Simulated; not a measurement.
## Run report: MgO, phonon calculation (part 1 of 2)

- system: MgO (F-43m, 2 atoms in the cell)
- method: DFT PBE, scalar-relativistic, plane waves, PAW, no spin polarisation

The structure was made by a generator, so it may or may not be a known phase. Figures and captions count atoms from 1; the log counts them from 0 in places.

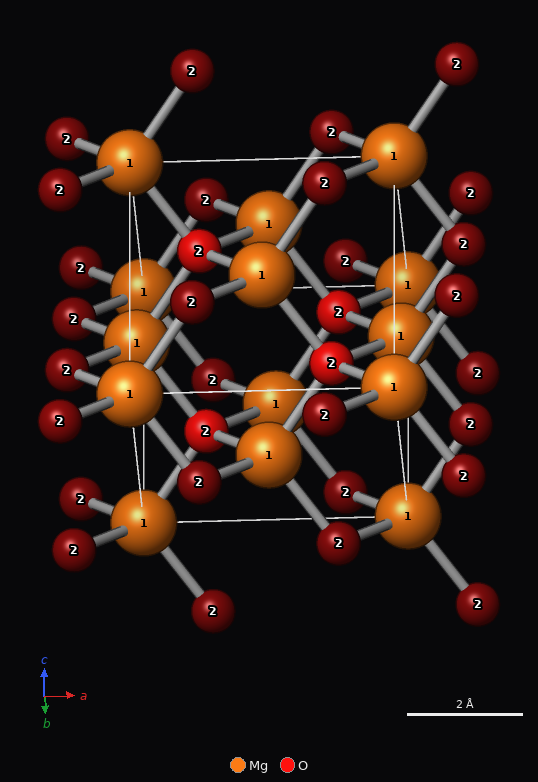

The input geometry (ball-and-stick view of the cell 4 times as large as that of the calculation, set on its symmetry axes, seen at an oblique angle; neighbours outside the cell are drawn fainter; atoms are numbered from 1 in the order of the input). Near neighbours in the crystal (not all of them lie inside the picture): Mg has 4 O at 2.00 Å; O has 4 Mg at 2.00 Å.

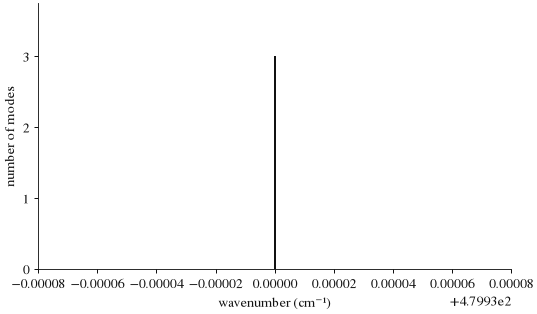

Optical phonons at the zone centre (no LO–TO term); neighbouring modes closer than 3 cm⁻¹ are counted in one stick. 3 modes from 480 to 480 cm⁻¹, none imaginary.

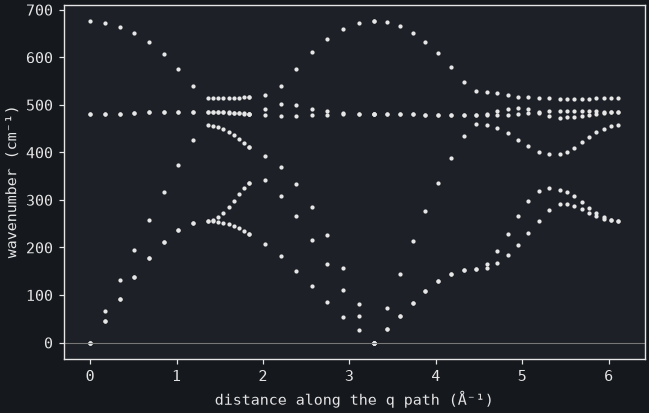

Phonon frequencies along the path of the input (imaginary ones negative). The highest is 676 cm⁻¹; no branch is clearly imaginary on this path.

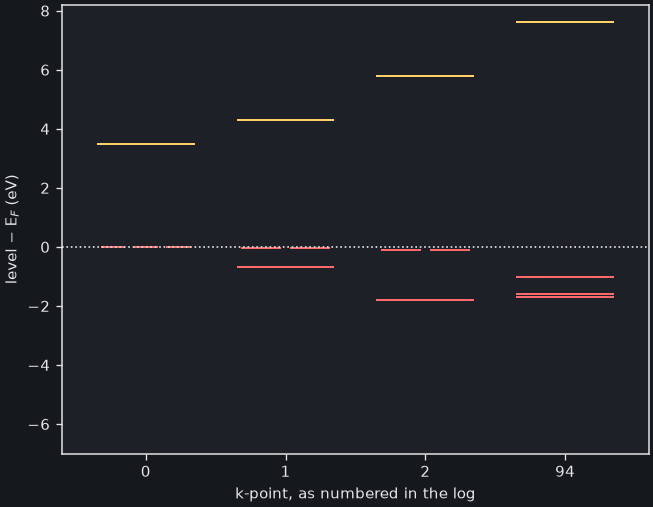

Kohn–Sham levels near the Fermi level (dotted) at the few k-points that the log prints; levels within 0.02 eV of each other stand side by side. Among these points the highest filled and lowest empty levels are 3.48 eV apart, which is the gap on the mesh.

The input and output of the run follow.

## Input
```yaml
crystal:
  lattice:
    - [0.0, 2.3062475135, 2.3062475135]
    - [2.3062475135, 0.0, 2.3062475135]
    - [2.3062475135, 2.3062475135, 0.0]
  atoms:
    - { symbol: Mg, position: [0.0, 0.0, 0.0] }
    - { symbol: O, position: [0.25, 0.25, 0.25] }
basis:
  ecutwfc: 420
kpoints:
  mp_grid: { grid: [8, 8, 8] }
hamiltonian:
  xc: pbe
scf:
  occupations: { method: fixed }
output:
  eigenvalues: true
phonons:
  method: dfpt
  dielectric: true
  rigid_motions: translations
  eigenvectors: true
  qmesh: [4, 4, 4]
  temperatures: { t_max: 1000, t_step: 100 }
  qpath:
    path:
      - [[0.0, 0.0, 0.0], [-0.5, -0.5, 0.0], [-0.375, -0.375, 0.25]]
      - [[-0.375, 0.0, 0.375], [0.0, 0.0, 0.0], [0.0, 0.0, 0.5], [-0.5, -0.25, 0.25], [-0.5, -0.5, 0.0]]
    npoints: 8
```

Launched with:
```bash
dft run input.yaml --threads 1 --pin off --max-ram 2560MiB --backend cpu --events-out ev --progress --plain --runs-dir out
```

## The program's output
```
Warning: phonons: the dynamical matrix that this run interpolates holds no multipole term above the dipole-dipole one, and a site of this crystal is no centre of inversion, so its interpolated transverse optical and acoustic branches and sound speeds can stay off near Gamma, and the density of states and the thermodynamics with them. What a run solves at a wave vector of phonons.qpoints, Gamma apart, where the deck admits one, is free of this, and under fd what a larger phonons.supercell samples
Engine: dft, aarch64-unknown-linux-gnu
Pseudopotentials: kind: paw
Pseudopotential: Mg, paw, valence charge 10, recommended cutoff 420 eV (normal), Mg.paw
Pseudopotential: O, paw, valence charge 6, recommended cutoff 420 eV (normal), O.paw
Functional definition: PBE
  parameter kappa = 0.804
  parameter beta = 0.06672455060314922
  exchange = pbe_x(kappa = kappa, mu = beta*pi^2/3)
  correlation = pbe_c(beta = beta)
Crystal: 2 atoms, lattice volume = 24.533 Å³
Basis set: ecut = 420 eV, 531 PW (Γ), exchange–correlation on 48×48×48 points (8 copies of the dense FFT grid, shifted against one another)
Bands: 12, of which v1, the nominal top of the filled ones, is band 8 counted from 1 (7 counted from 0)
Symmetry: 24 space group operations
k-points: 95 of 512 (irreducible under 4 space group operations, time reversal used)
Non-local potential: Mg, projectors of the file, l = 0: 3, l = 1: 2, l = 2: 1
Non-local potential: O, projectors of the file, l = 0: 2, l = 1: 2, l = 2: 1
PAW form: soft (Blöchl's): semilocal exchange-correlation on the pseudo side does not see the compensation charge
PAW one-centre angular grid: Mg, 110 points (default); XC on 64 Gauss nodes
PAW one-centre angular grid: O, 110 points (default); XC on 64 Gauss nodes
Initial density: superposition of atomic densities (neutral atoms: chi_scale 0, normalization atom), corrected by the library's trained network
Initial wavefunctions: pseudopotential atomic-orbital guess
Functional: x = pbe(κ = 0.804, μ = 0.2195149727645171), c = pbe(β = 0.06672455060314922)
SCF iter   1: F=—  HF=-2493.937816 eV  |F-HF|=—  |Δ(HF+E_count)|=         —  Δρ=1.32e-3  dr2=3.99e-4  ethr=1.77e-3  ⟨swp⟩=4.7  Hψ=6054  notcnv=0  defer=151
preconditioner: auto → none  [insulator: Δε(μ)=3.467 eV  Ē_g=16.499 eV  n_scr=8 (ndim 8)  ℏωp=21.2 eV  f_vac=0.011  ε∞_Penn≈2.7]
SCF iter   2: F=—  HF=-2493.937651 eV  |F-HF|=—  |Δ(HF+E_count)|=   1.65e-4  Δρ=8.70e-4  dr2=1.10e-4  ethr=2.49e-6  ⟨swp⟩=2.0  Hψ=2470  notcnv=0  defer=188
SCF iter   3: F=—  HF=-2493.937627 eV  |F-HF|=—  |Δ(HF+E_count)|=   2.41e-5  Δρ=2.73e-4  dr2=1.22e-5  ethr=6.85e-7  ⟨swp⟩=2.0  Hψ=1619  notcnv=0  defer=188
SCF iter   4: F=—  HF=-2493.937631 eV  |F-HF|=—  |Δ(HF+E_count)|=   4.41e-6  Δρ=4.31e-5  dr2=2.17e-7  ethr=7.60e-8  ⟨swp⟩=3.0  Hψ=2001  notcnv=0  defer=183
SCF iter   5: F=—  HF=-2493.937631 eV  |F-HF|=—  |Δ(HF+E_count)|=   1.31e-7  Δρ=1.33e-5  dr2=2.05e-8  ethr=1.36e-9  ⟨swp⟩=2.1  Hψ=1774  notcnv=0
SCF iter   6: F=—  HF=-2493.937631 eV  |F-HF|=—  |Δ(HF+E_count)|=  6.82e-11  Δρ=3.45e-6  dr2=1.14e-9  ethr=1.28e-10  ⟨swp⟩=2.0  Hψ=1900  notcnv=0
SCF iter   7: F=-2493.937631 eV  HF=-2493.937631 eV  |F-HF|=6.09e-11  |Δ(HF+E_count)|=   1.04e-9  Δρ=6.30e-7  dr2=3.42e-11  ethr=1.00e-12  ⟨swp⟩=8.0  Hψ=6393  notcnv=0
SCF 1 converged in 7 iterations: F = -2493.937631 eV  dr2 = 3.42e-11
  greatest PAW one-centre occupation: 1.000 electrons in one spin orbital (limit 2), on the Mg atom at site 0 (counted from 0), in its partial waves of l = 0
DFPT response loops at Γ: preconditioner auto → none (the input reference at scf.mixing.eps_inf says where Resta's filter doesn't serve); β = 0.50; Broyden in place of MSR1
── the response to a field inside a basis, on 8×8×8 k-points: an SCF that follows is theirs, and a resumed run solves both again ──
Bands: 9, of which v1, the nominal top of the filled ones, is band 8 counted from 1 (7 counted from 0)
k-points: 60 of 512 (irreducible under 6 space group operations, time reversal used)
Initial density: handed on by an earlier stage of this run
Initial wavefunctions: pseudopotential atomic-orbital guess (no wavefunctions were taken with the density)
Eigensolver: Dense (60 Hₖ)
SCF iter   1: F=—  HF=-2493.939860 eV  |F-HF|=—  |Δ(HF+E_count)|=         —  Δρ=5.66e-4  dr2=1.15e-5  ethr=1.00e-1
preconditioner: auto → none  [insulator: Δε(μ)=3.722 eV  Ē_g=11.862 eV  n_scr=8 (ndim 8)  ℏωp=21.2 eV  f_vac=0.014  ε∞_Penn≈4.2]
SCF iter   2: F=—  HF=-2493.939871 eV  |F-HF|=—  |Δ(HF+E_count)|=   1.08e-5  Δρ=2.61e-4  dr2=4.63e-6  ethr=7.21e-8
SCF iter   3: F=—  HF=-2493.939874 eV  |F-HF|=—  |Δ(HF+E_count)|=   3.46e-6  Δρ=1.35e-4  dr2=1.14e-6  ethr=2.89e-8
SCF iter   4: F=-2493.939875 eV  HF=-2493.939875 eV  |F-HF|=1.13e-8  |Δ(HF+E_count)|=   6.81e-7  Δρ=1.09e-5  dr2=8.83e-9  ethr=7.15e-9
SCF 1 converged in 4 iterations: F = -2493.939875 eV  dr2 = 8.83e-9
DFPT response loops at Γ: mixed as the last ones told, above
NSCF: frozen V_eff on 29 k-points
NSCF: frozen V_eff on 576 k-points
DFPT response loops at q = (0, 0, 0.25) (fractional): mixed as the last ones told, above
NSCF: frozen V_eff on 300 k-points
DFPT response loops at q = (0, 0, -0.5) (fractional): preconditioner auto → Resta (q_TF=auto, 2.541 Å⁻¹)  ε∞=4.2 (no band partly filled); β = 1.00, the filter's whole step (`scf.mixing.beta` (0.50) is not read by the response loops at its default; to damp them type it under 1.00, their step now; it binds the ground state too); Broyden in place of MSR1
NSCF: frozen V_eff on 328 k-points
DFPT response loops at q = (0, 0.25, 0.25) (fractional): preconditioner auto → none (the input reference at scf.mixing.eps_inf says where Resta's filter doesn't serve); β = 0.50; Broyden in place of MSR1
NSCF: frozen V_eff on 1024 k-points
DFPT response loops at q = (0, 0.25, -0.5) (fractional): mixed as the last ones told, above
NSCF: frozen V_eff on 576 k-points
DFPT response loops at q = (0, 0.25, -0.25) (fractional): mixed as the last ones told, above
NSCF: frozen V_eff on 190 k-points
DFPT response loops at q = (0, -0.5, -0.5) (fractional): mixed as the last ones told, above
NSCF: frozen V_eff on 328 k-points
DFPT response loops at q = (0.25, -0.5, -0.25) (fractional): mixed as the last ones told, above
SCF converged after 7 iterations
Free energy (F): -2493.937631 eV
Harris-Foulkes:  -2493.937631 eV  (|F-HF|=6.09e-11)
Internal energy: -2493.937631 eV  (E = F + TS)
E sigma→0 (E₀):  -2493.937631 eV
Fermi energy:    4.399043 eV
--- Per-component energies (eV) ---
  E_band       = -340.582194
  E_kinetic    = 253.467937
  E_local      = -1884.155527  (includes V_loc(G=0)·N_el)
  E_nonlocal   = 143.018437
  E_hartree    = 671.461614
  E_xc         = -104.304503
  E_vxc        = -133.541542  (∫ρ·V_xc dr)
  E_paw        = -449.905562  (= ΣΔE_a)
  E_vpaw       = -62.297473  (= ΣTr[D̂ρ^β])
  E_aug_tail   = 0.002491  (compensation charges beyond the density's cutoff)
  E_ewald      = -1123.522519
  E_smearing   = -0.000000  (= −TS)
  E_closure    = -0.000000  (closes the sum)
  Σ components = -2493.937631   (vs F -2493.937631, Δ=0.00e0)
--- Band table (eV; the first three rows and the last of 95) ---
  k-point 0: bands = ["-67.2735", "-34.0180", "-34.0180", "-34.0180", "-11.4055", "4.3990", "4.3990", "4.3990", "7.8807", "20.9021", "20.9021", "20.9021"]
  k-point 1: bands = ["-67.2731", "-34.0234", "-34.0188", "-34.0188", "-11.3168", "3.7257", "4.3726", "4.3726", "8.6894", "19.6036", "20.8352", "20.8352"]
  k-point 2: bands = ["-67.2722", "-34.0365", "-34.0206", "-34.0206", "-11.0952", "2.6110", "4.3081", "4.3081", "10.2049", "17.3404", "19.9654", "19.9654"]
  k-point 94: bands = ["-67.2700", "-34.0474", "-34.0382", "-34.0309", "-10.5652", "2.6979", "2.8098", "3.3907", "12.0096", "15.8000", "17.8776", "17.9967"]
```

Run time: the PBE phonon run behind this took 1.9 min (wall time) on one thread of Arm Neoverse V2, with a peak memory of 0.64 GiB. The host was shared, so the time is rough. The program was a development build.
